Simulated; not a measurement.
Run report: SiO₂, single-point calculation (part 1 of 2)

The run: single-point calculation of SiO₂ (disordered cell, 24 atoms in the cell). Method and program: DFT PBE, scalar-relativistic, plane waves, PAW, no spin polarisation.

It belongs to a series of runs on one base structure; here: last frame at 3000 K on a finer mesh. Figures and captions count atoms from 1; the log counts them from 0 in places.

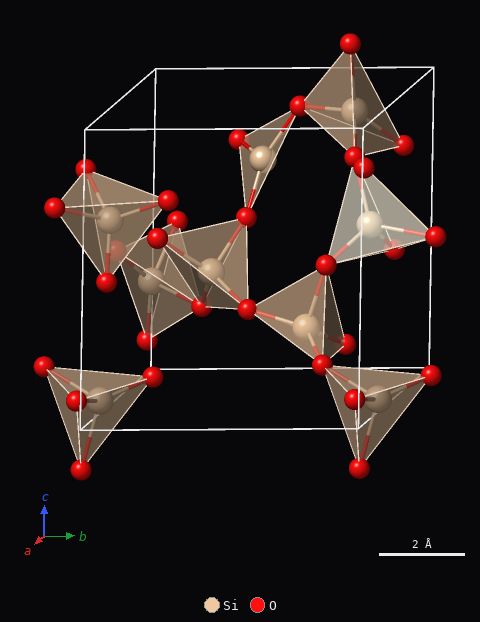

Fig. 1: The structure (polyhedral view of the cell of the calculation, seen slightly off an axis; polyhedra are completed across the faces of the cell).

**Key numbers**

```csv
quantity,value
outcome,converged
electrons treated,128
free energy,−14179.3973 eV
Fermi energy,3.672 eV
gap on the k-point mesh,1.27 eV
pressure,−1.53 GPa
largest force (length of the vector),9.292 eV/Å
hardware,"2 threads of Arm Neoverse V2, 24 GiB of memory available, shared host"
wall time,41 s (CPU time 80 s)
peak memory,0.87 GiB
```

The program warns: the exchange-correlation potential is rough where the density is thin.

**Input**
```yaml
crystal:
  lattice:
    - [7.562919, 0.088626, -0.262941]
    - [0.088626, 6.839925, 0.18844]
    - [-0.262941, 0.18844, 7.206582]
  atoms:
    - { symbol: Si, position: [0.9145407374, 0.0744093103, 0.6819319541] }
    - { symbol: Si, position: [0.7378978679, 0.0035766771, 0.0447489052] }
    - { symbol: Si, position: [0.0735726115, 0.0158538407, 0.3077662707] }
    - { symbol: Si, position: [0.2341251385, 0.7772355094, 0.9024357462] }
    - { symbol: Si, position: [0.3521914957, 0.3001292468, 0.3939517896] }
    - { symbol: Si, position: [0.4247388928, 0.8869524178, 0.5628499748] }
    - { symbol: Si, position: [0.1322351045, 0.4242158674, 0.723822956] }
    - { symbol: Si, position: [0.496867003, 0.6802432515, 0.2365779612] }
    - { symbol: O, position: [0.2263566454, 0.3911649783, 0.5484104987] }
    - { symbol: O, position: [0.6756136308, 0.7857442139, 0.1467001621] }
    - { symbol: O, position: [0.2389070193, 0.9282530882, 0.4426481073] }
    - { symbol: O, position: [0.0852155299, 0.9171184075, 0.7574537482] }
    - { symbol: O, position: [0.1310242069, 0.5533889451, 0.899714035] }
    - { symbol: O, position: [0.484726667, 0.4673089814, 0.2947665714] }
    - { symbol: O, position: [0.7664819869, 0.9472248513, 0.8206043076] }
    - { symbol: O, position: [0.3246365166, 0.7797926885, 0.1447813638] }
    - { symbol: O, position: [0.9244683372, 0.0679184001, 0.4771556103] }
    - { symbol: O, position: [0.9606545769, 0.2938684858, 0.7547027022] }
    - { symbol: O, position: [0.6042714489, 0.1594804202, 0.095796922] }
    - { symbol: O, position: [0.9688648518, 0.9771632431, 0.0910569609] }
    - { symbol: O, position: [0.2048724249, 0.2307873473, 0.2494287661] }
    - { symbol: O, position: [0.5681059521, 0.7666629953, 0.4575672054] }
    - { symbol: O, position: [0.4050705598, 0.8224415458, 0.7837704396] }
    - { symbol: O, position: [0.489436354, 0.139232635, 0.5343459258] }
basis:
  ecutwfc: 420
kpoints:
  mp_grid: { grid: [3, 3, 3] }
hamiltonian:
  xc: pbe
scf:
  occupations: { method: fermi_dirac, width: 0.2585 }
output:
  forces: true
  stress: true
  eigenvalues: true
  populations: true
  write_density: true
  write_potential: true
  elf: true
  volumetric_format: npy
```

Launched with:
```bash
dft run input.yaml --threads 2 --pin off --max-ram 5120MiB --backend cpu --events-out ev --progress --plain --runs-dir out
```

**The program's output**
```
band count auto-derived: 94 (N_el = 128.0; filled up to band 64; 88 by the electrons, moments and atoms)
Engine: dft, aarch64-unknown-linux-gnu
Pseudopotentials: kind: paw
Pseudopotential: Si, paw, valence charge 4, recommended cutoff 420 eV (normal), Si.paw
Pseudopotential: O, paw, valence charge 6, recommended cutoff 420 eV (normal), O.paw
Functional definition: PBE
  parameter kappa = 0.804
  parameter beta = 0.06672455060314922
  exchange = pbe_x(kappa = kappa, mu = beta*pi^2/3)
  correlation = pbe_c(beta = beta)
Crystal: 24 atoms, lattice volume = 371.988 Å³
Basis set: ecut = 420 eV, 7255 PW (Γ), exchange–correlation on 108×96×100 points (8 copies of the dense FFT grid, shifted against one another)
Bands: 94, of which v1, the nominal top of the filled ones, is band 64 counted from 1 (63 counted from 0)
Symmetry: 1 space group operations
Space group: P1 (ITA 1), of the structure as read, at distance tolerance 7.2e-5 Å
k-points: 14 of 27 (time reversal used)
Non-local potential: Si, projectors of the file, l = 0: 2, l = 1: 2, l = 2: 2
Non-local potential: O, projectors of the file, l = 0: 2, l = 1: 2, l = 2: 1
PAW form: soft (Blöchl's): semilocal exchange-correlation on the pseudo side does not see the compensation charge
PAW one-centre angular grid: Si, 110 points (default); XC on 64 Gauss nodes
PAW one-centre angular grid: O, 110 points (default); XC on 64 Gauss nodes
Initial density: superposition of atomic densities (neutral atoms: chi_scale 0, normalization atom), corrected by the library's trained network
Initial wavefunctions: pseudopotential atomic-orbital guess
Functional: x = pbe(κ = 0.804, μ = 0.2195149727645171), c = pbe(β = 0.06672455060314922)
SCF iter   1: F=—  HF=-14179.436204 eV  |F-HF|=—  |Δ(HF+E_count)|=         —  Δρ=5.99e-3  dr2=1.94e-1  ethr=1.77e-3  ⟨swp⟩=7.1  Hψ=6857  notcnv=0  defer=3
preconditioner: auto → Resta (q_TF=auto, 2.284 Å⁻¹)  ε∞=3.0  [insulator: Δε(μ)=1.682 eV  Ē_g=15.585 eV  σ=0.259 eV  W_gap=0.90  n_scr=80 (ndim 8)  ℏωp=21.8 eV  f_vac=0.236  D(μ)=0.34/eV (n_scr^D=0)  ε∞_Penn≈3.0  vacuum switching on, ρ_ref=1.8e-2 e/Å³]
SCF iter   2: F=—  HF=-14179.407403 eV  |F-HF|=—  |Δ(HF+E_count)|=   2.88e-2  Δρ=4.26e-3  dr2=5.33e-2  ethr=1.52e-4  ⟨swp⟩=2.0  Hψ=2212  notcnv=0  defer=3
SCF iter   3: F=—  HF=-14179.399536 eV  |F-HF|=—  |Δ(HF+E_count)|=   7.87e-3  Δρ=1.57e-3  dr2=1.11e-2  ethr=4.16e-5  ⟨swp⟩=2.0  Hψ=1935  notcnv=0  defer=3
SCF iter   4: F=—  HF=-14179.397941 eV  |F-HF|=—  |Δ(HF+E_count)|=   1.59e-3  Δρ=6.87e-4  dr2=1.86e-3  ethr=8.71e-6  ⟨swp⟩=2.0  Hψ=1596  notcnv=0  defer=3
SCF iter   5: F=—  HF=-14179.397724 eV  |F-HF|=—  |Δ(HF+E_count)|=   2.17e-4  Δρ=2.13e-4  dr2=1.75e-4  ethr=1.45e-6  ⟨swp⟩=2.9  Hψ=2159  notcnv=0  defer=3
SCF iter   6: F=—  HF=-14179.397761 eV  |F-HF|=—  |Δ(HF+E_count)|=   3.64e-5  Δρ=8.59e-5  dr2=2.94e-5  ethr=1.37e-7  ⟨swp⟩=2.0  Hψ=1943  notcnv=0  defer=3
SCF iter   7: F=—  HF=-14179.397278 eV  |F-HF|=—  |Δ(HF+E_count)|=   4.83e-4  Δρ=2.82e-5  dr2=3.23e-6  ethr=2.30e-8  ⟨swp⟩=2.0  Hψ=1956  notcnv=0  defer=3
SCF iter   8: F=—  HF=-14179.397278 eV  |F-HF|=—  |Δ(HF+E_count)|=   3.43e-7  Δρ=9.31e-6  dr2=2.54e-7  ethr=2.52e-9  ⟨swp⟩=3.0  Hψ=2175  notcnv=0  defer=3
SCF iter   9: F=-14179.397278 eV  HF=-14179.397278 eV  |F-HF|=2.89e-9  |Δ(HF+E_count)|=   1.45e-7  Δρ=3.30e-6  dr2=3.21e-8  ethr=7.81e-11  ⟨swp⟩=21.1  Hψ=9666  notcnv=0
SCF 1 converged in 9 iterations: F = -14179.397278 eV  dr2 = 3.21e-8
  greatest PAW one-centre occupation: 0.873 electrons in one spin orbital (limit 2), on the O atom at site 18 (counted from 0), in its partial waves of l = 0
WARN: The input density's exchange-correlation potential varies sharply where the density is thin. Do not read a vacuum level from v_tot or v_xc, or from such a field of the output density. On a cell that repeats whose density bears no net charge and no dipole along the vacuum's axis use v_es (v_loc + v_h of the components); under efield.dipole_correction with no amplitude use v_es + v_field, which holds any external_charges[].barrier, or the levels of the report's work_function block, which leave it out; under a non-zero efield.amplitude the vacuum is tilted and has no level; on a cell that repeats and bears such a dipole with no correction it is tilted too, and efield.dipole_correction with no amplitude gives each side of its ramp a level where efield: is served; in a cell that repeats whose density bears a net charge (total_charge, or a fill off its count) it is curved and has none; of a slab under crystal.periodic whose density bears no net charge use v_es, which has a level on each side, short of where the two are joined; of another it falls or rises all the way out and has none; of a slab beside external_charges read slab_vacuum_level instead, which it has where they leave it neutral. The grid or the basis barely resolves most such structure, and the values can differ between equally converged runs; as a rule a tighter scf.convergence.dr2_threshold does not remove it. Where the density itself ripples (under the LDA too) a higher basis.ecutwfc lessens it. The files hold the spikes' plane waves up to the density's cutoff. Files: v_tot and the like, and their columns of v_z.tsv (output.write_potential); v_xc and the like, and their columns of v_comp_z.tsv (output.write_potential_components); where files of the output density stand in their place, no point of their own thin density is over the threshold below, and this is of outcome.potential() and, of a run that writes arrays (npy), the arrays of these names. Measured: with its Gaussian average of σ = 0.25 Å subtracted twice, the exchange-correlation potential is over 0.1 eV at 132 of the grid points where the equally averaged density (valence and model cores) is under 1e-3 e/Å³, and 1.34 eV at the most among them, at an averaged density of 9.3e-4 e/Å³. See output.write_potential in the manual, Limitations
SCF converged after 9 iterations
Free energy (F): -14179.397278 eV
Harris-Foulkes:  -14179.397278 eV  (|F-HF|=2.89e-9)
Internal energy: -14179.185238 eV  (E = F + TS)
E sigma→0 (E₀):  -14179.291258 eV
Entropy (-TS):   -0.212040 eV (-8.835 meV/atom)
Fermi energy:    3.672433 eV
--- Per-component energies (eV) ---
  E_band       = -741.216898
  E_kinetic    = 3183.957197
  E_local      = -10138.213264  (includes V_loc(G=0)·N_el)
  E_nonlocal   = 957.129406
  E_hartree    = 3872.293258
  E_xc         = -1625.799649
  E_vxc        = -1885.757861  (∫ρ·V_xc dr)
  E_paw        = -6641.063160  (= ΣΔE_a)
  E_vpaw       = -602.956116  (= ΣTr[D̂ρ^β])
  E_aug_tail   = 0.040165  (compensation charges beyond the density's cutoff)
  E_ewald      = -3787.529192
  E_smearing   = -0.212040  (= −TS)
  E_closure    = -0.000000  (closes the sum)
  Σ components = -14179.397278   (vs F -14179.397278, Δ=0.00e0)
--- Forces (eV/Å), atoms counted from 1 ---
  atom   1  Si    -0.98668049    -3.55521362     8.16179786
  atom   2  Si    -0.01262101    -3.62092104    -0.76878884
  atom   3  Si    -0.30549696     3.38727800    -1.06854966
  atom   4  Si    -1.42527115     1.81693005     0.66932377
  atom   5  Si     4.82772064    -1.12649282     0.22293901
  atom   6  Si     2.22378958     3.75260830    -0.15272764
  atom   7  Si    -3.08509341    -1.15689933     2.19997187
  atom   8  Si     7.07105724     5.88211471     1.31709063
  atom   9  O      0.82424835     1.48720062    -0.20472875
  atom  10  O     -0.88810023    -1.37754118    -0.61364542
  atom  11  O     -1.79132261    -2.25704947    -0.24584076
  atom  12  O      1.76380394    -0.67924670     2.00255195
  atom  13  O      2.13594667     1.84947775    -0.18788287
  atom  14  O     -2.10468224    -6.07606669     1.70108873
  atom  15  O      0.54781483     2.73861509    -1.99672757
  atom  16  O     -4.69961284     1.01365919    -5.18438760
  atom  17  O      0.93151990    -0.47620496    -7.87314495
  atom  18  O      0.28612359     0.18147987    -0.38980839
  atom  19  O     -0.17705040     1.56246328     0.05946858
  atom  20  O      1.15148778     0.63474672     4.46160285
  atom  21  O     -2.72178188    -2.02085000    -0.99731868
  atom  22  O     -1.94711924    -0.62132296    -0.15541733
  atom  23  O      0.21991187    -1.02672260    -0.25987528
  atom  24  O     -1.83861235    -0.31202864    -0.69700549
  max |Σ_I F_I| component: 2.04e-5 eV/Å
--- Stress (GPa, compression-positive) ---
       -3.462580      -3.517033      -0.535749
       -3.517036       0.270707       5.059153
       -0.535747       5.059157      -1.398007
  P = ⅓ Tr σ = -1.5300 GPa (-15.300 kbar)
--- Band table (eV; the first three rows and the last of 14) ---
```
